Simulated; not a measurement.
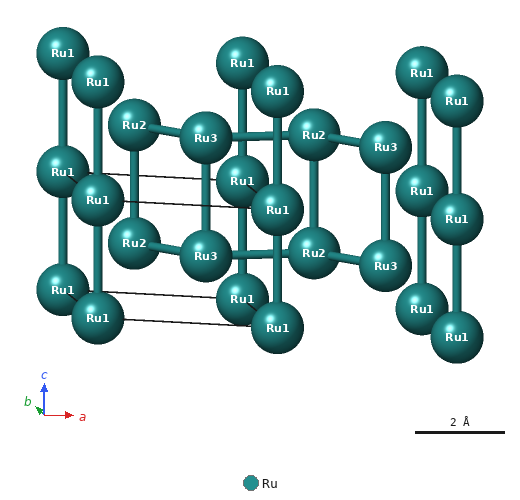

Figure 1. The input geometry of the first run (ball-and-stick view of the cell of the calculation, repeated 2 × 1 × 2, seen slightly off an axis; atoms are numbered from 1 in the order of the input).

## Two runs on Ru

System: Ru (P6/mmm, 3 atoms in the cell).
Method of the first run: DFT, LDA (PW92), plane waves (420 eV) with PAW, scalar-relativistic, no spin polarisation.

Text and figures count atoms from 1; the logs count them from 0 in places.

Input, the first run:
```yaml
crystal:
  lattice:
    - [4.3077948715, 0.0, 0.0]
    - [-2.1538974357, 3.730659793, 0.0]
    - [0.0, 0.0, 2.7027488244]
  atoms:
    - { symbol: Ru, position: [1.0, 1.0, 0.0] }
    - { symbol: Ru, position: [0.3333333333, 0.6666666667, 0.5] }
    - { symbol: Ru, position: [0.6666666667, 0.3333333333, 0.5] }
hamiltonian:
  xc: lda
  pseudopotentials:
    kind: paw
    paw:
      Ru: "pseudopotentials/Ru.paw"
basis:
  ecutwfc: 420
  fft_grid_basis: typed
kpoints:
  mp_grid: { grid: [10, 10, 13], shift: [0, 0, 0] }
magnetization:
  spin_polarized: false
scf:
  occupations: { method: fermi_dirac, width: 0.1 }
  lower_state_search: "off"
output:
  stress: true
```

Hardware: 2 threads of an Arm (aarch64) CPU, shared host.

Output, shortened to warnings, some set-up lines, iterations and results (the first run):
```
Warning: [file] the record states the generating functional pbe (its physics header spells it `PBE`), which answers neither for hamiltonian.xc's functional nor for the lda family's — results may be inconsistent (PPs are generated against a specific XC)
Basis set: ecut = 420 eV, 867 PW (Γ)
Symmetry: 24 space group operations
k-points: 98 of 1300
Initial density: superposition of atomic densities (neutral atoms: chi_scale 0, normalization atom), corrected by the library's trained network
[...]
SCF iter   1: F=—  HF=-17273.852379 eV  |F-HF|=—  |Δ(HF+E_count)|=         —  Δρ=1.28e-2  dr2=4.61e-2  ethr=1.77e-3  ⟨swp⟩=4.9  Hψ=9944  notcnv=0
SCF iter   2: F=—  HF=-17273.848013 eV  |F-HF|=—  |Δ(HF+E_count)|=   4.37e-3  Δρ=6.80e-3  dr2=1.81e-2  ethr=9.60e-5  ⟨swp⟩=1.8  Hψ=4230  notcnv=0
SCF iter   3: F=—  HF=-17273.845728 eV  |F-HF|=—  |Δ(HF+E_count)|=   2.28e-3  Δρ=7.22e-4  dr2=2.60e-4  ethr=3.78e-5  ⟨swp⟩=2.1  Hψ=3662  notcnv=0
SCF iter   4: F=—  HF=-17273.845711 eV  |F-HF|=—  |Δ(HF+E_count)|=   1.70e-5  Δρ=1.89e-4  dr2=1.74e-5  ethr=5.42e-7  ⟨swp⟩=2.1  Hψ=5094  notcnv=0
SCF iter   5: F=—  HF=-17273.845708 eV  |F-HF|=—  |Δ(HF+E_count)|=   2.51e-6  Δρ=3.57e-5  dr2=2.01e-7  ethr=3.62e-8  ⟨swp⟩=2.6  Hψ=4898  notcnv=0
SCF iter   6: F=-17273.845708 eV  HF=-17273.845708 eV  |F-HF|=1.48e-9  |Δ(HF+E_count)|=   4.64e-8  Δρ=6.05e-6  dr2=4.25e-9  ethr=2.08e-10  ⟨swp⟩=4.0  Hψ=10420  notcnv=0
SCF 1 converged in 6 iterations: F = -17273.845708 eV  dr2 = 4.25e-9
SCF converged after 6 iterations
Free energy (F): -17273.845708 eV
Harris-Foulkes:  -17273.845708 eV  (|F-HF|=1.48e-9)
Internal energy: -17273.724393 eV  (E = F + TS)
E sigma→0 (E₀):  -17273.785051 eV
Entropy (-TS):   -0.121315 eV (-40.438 meV/atom)
Fermi energy:    21.580221 eV
--- Per-component energies (eV) ---
  E_band       = -248.220254
  E_kinetic    = 1537.227953
  E_local      = -4014.842720  (includes V_loc(G=0)·N_el)
  E_nonlocal   = 1045.813587
  E_hartree    = 1285.359656
  E_xc         = -565.783186
  E_vxc        = -712.998528  (∫ρ·V_xc dr)
  E_paw        = -10023.880828  (= ΣΔE_a)
  E_vpaw       = -674.138789  (= ΣTr[D̂ρ^β])
  E_aug_tail   = -0.000629  (compensation charges beyond the density's cutoff)
  E_ewald      = -6539.333281
  E_core_change = 1.715055  (= ΣΔE_core)
  E_smearing   = -0.121315  (= −TS)
  E_closure    = -0.000000  (closes the sum)
  Σ components = -17273.845708   (vs F -17273.845708, Δ=0.00e0)
--- Stress (GPa, compression-positive) ---
      -23.128818       0.000000       0.000000
       -0.000000     -23.128818       0.000000
        0.000000       0.000000     -19.907694
  P = ⅓ Tr σ = -22.0551 GPa (-220.551 kbar)
```

The input of the second run differs as follows (lines with − go, lines with + come):
```diff
-    - [4.3077948715, 0.0, 0.0]
-    - [-2.1538974357, 3.730659793, 0.0]
-    - [0.0, 0.0, 2.7027488244]
+    - [4.0835985303, 0.0, 0.0]
+    - [-2.0417992651, 3.5365000661, 0.0]
+    - [0.0, 0.0, 2.5620860455]
```

Predict how the results change.

With the same functional and potentials, the second run lies 28.7 meV per atom higher. The pressure goes from −22.06 to 35.02 GPa. The volume per atom goes from 14.48 to 12.33 Å³. The number of SCF iterations is the same. The plane waves at Γ go from 867 to 717.

Output, shortened to warnings, some set-up lines, iterations and results (the second run):
```
Warning: [file] the record states the generating functional pbe (its physics header spells it `PBE`), which answers neither for hamiltonian.xc's functional nor for the lda family's — results may be inconsistent (PPs are generated against a specific XC)
Basis set: ecut = 420 eV, 717 PW (Γ)
Symmetry: 24 space group operations
k-points: 98 of 1300
Initial density: superposition of atomic densities (neutral atoms: chi_scale 0, normalization atom), corrected by the library's trained network
[...]
SCF iter   1: F=—  HF=-17273.767866 eV  |F-HF|=—  |Δ(HF+E_count)|=         —  Δρ=1.37e-2  dr2=4.62e-2  ethr=1.77e-3  ⟨swp⟩=5.2  Hψ=11302  notcnv=0
SCF iter   2: F=—  HF=-17273.761970 eV  |F-HF|=—  |Δ(HF+E_count)|=   5.90e-3  Δρ=7.52e-3  dr2=1.89e-2  ethr=9.63e-5  ⟨swp⟩=1.5  Hψ=3814  notcnv=0
SCF iter   3: F=—  HF=-17273.759570 eV  |F-HF|=—  |Δ(HF+E_count)|=   2.40e-3  Δρ=8.80e-4  dr2=2.13e-4  ethr=3.95e-5  ⟨swp⟩=2.0  Hψ=4008  notcnv=0
SCF iter   4: F=—  HF=-17273.759527 eV  |F-HF|=—  |Δ(HF+E_count)|=   4.35e-5  Δρ=2.63e-4  dr2=2.25e-5  ethr=4.43e-7  ⟨swp⟩=2.1  Hψ=5171  notcnv=0
SCF iter   5: F=—  HF=-17273.759523 eV  |F-HF|=—  |Δ(HF+E_count)|=   3.38e-6  Δρ=4.25e-5  dr2=2.49e-7  ethr=4.69e-8  ⟨swp⟩=2.4  Hψ=4775  notcnv=0
SCF iter   6: F=-17273.759523 eV  HF=-17273.759523 eV  |F-HF|=2.50e-9  |Δ(HF+E_count)|=   2.01e-8  Δρ=6.33e-6  dr2=5.37e-9  ethr=2.08e-10  ⟨swp⟩=4.1  Hψ=10420  notcnv=0
SCF 1 converged in 6 iterations: F = -17273.759523 eV  dr2 = 5.37e-9
SCF converged after 6 iterations
Free energy (F): -17273.759523 eV
Harris-Foulkes:  -17273.759523 eV  (|F-HF|=2.50e-9)
Internal energy: -17273.664993 eV  (E = F + TS)
E sigma→0 (E₀):  -17273.712258 eV
Entropy (-TS):   -0.094531 eV (-31.510 meV/atom)
Fermi energy:    26.333495 eV
--- Per-component energies (eV) ---
  E_band       = -45.642332
  E_kinetic    = 1559.655231
  E_local      = -3517.575193  (includes V_loc(G=0)·N_el)
  E_nonlocal   = 1048.837046
  E_hartree    = 1132.022732
  E_xc         = -574.080365
  E_vxc        = -723.892923  (∫ρ·V_xc dr)
  E_paw        = -10025.885228  (= ΣΔE_a)
  E_vpaw       = -676.708879  (= ΣTr[D̂ρ^β])
  E_aug_tail   = -0.000733  (compensation charges beyond the density's cutoff)
  E_ewald      = -6898.353538
  E_core_change = 1.715055  (= ΣΔE_core)
  E_smearing   = -0.094531  (= −TS)
  E_closure    = -0.000000  (closes the sum)
  Σ components = -17273.759523   (vs F -17273.759523, Δ=0.00e0)
--- Stress (GPa, compression-positive) ---
       36.136189      -0.000000      -0.000000
       -0.000000      36.136189       0.000000
       -0.000000       0.000000      32.781166
  P = ⅓ Tr σ = 35.0178 GPa (350.178 kbar)
```

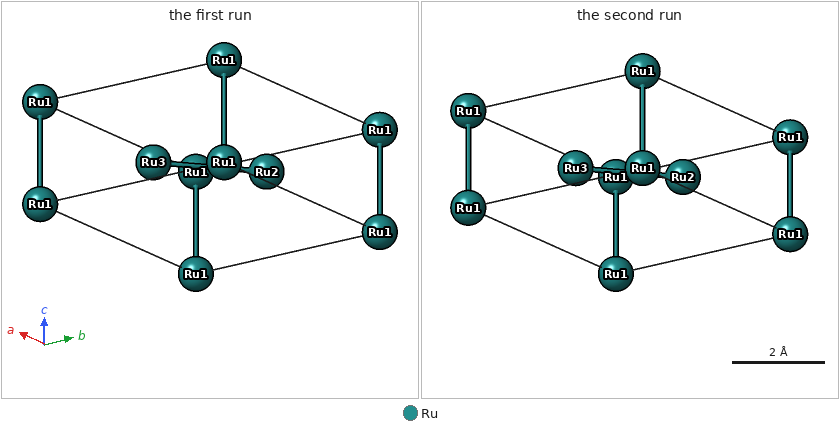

Figure 2. The two input geometries at one scale (ball-and-stick view of the cell of the calculation, seen at an oblique angle). The atoms keep their places relative to the cell (all moves are under 0.005 Å). The volume changes by −14.8 %, with a = b 4.308 → 4.084 Å (−5.2 %), c 2.703 → 2.562 Å (−5.2 %). Among the contacts that change: Ru1–Ru1 2.703 → 2.562 Å, Ru2–Ru3 2.487 → 2.358 Å.

The two runs side by side:

| quantity | the first run | the second run |
| --- | --- | --- |
| outcome | converged | converged |
| free energy per atom (eV) | −5757.9486 | −5757.9198 |
| energy per atom, smearing taken to zero (eV) | −5757.9284 | −5757.9041 |
| pressure (GPa) | −22.06 | 35.02 |
| volume per atom (Å³) | 14.48 | 12.33 |
| SCF iterations | 6 | 6 |
| irreducible k-points | 98 | 98 |
| plane waves at Γ | 867 | 717 |
| wall time (shared host) | 3.2 s | 2.7 s |

For both runs: Warnings: the PAW datasets were made with another functional. For the first run: The cell is under a tension of 22 GPa at this level, so it is not at its volume of zero pressure. For the second run: The cell is under a pressure of 35 GPa at this level, so it is not at its volume of zero pressure.
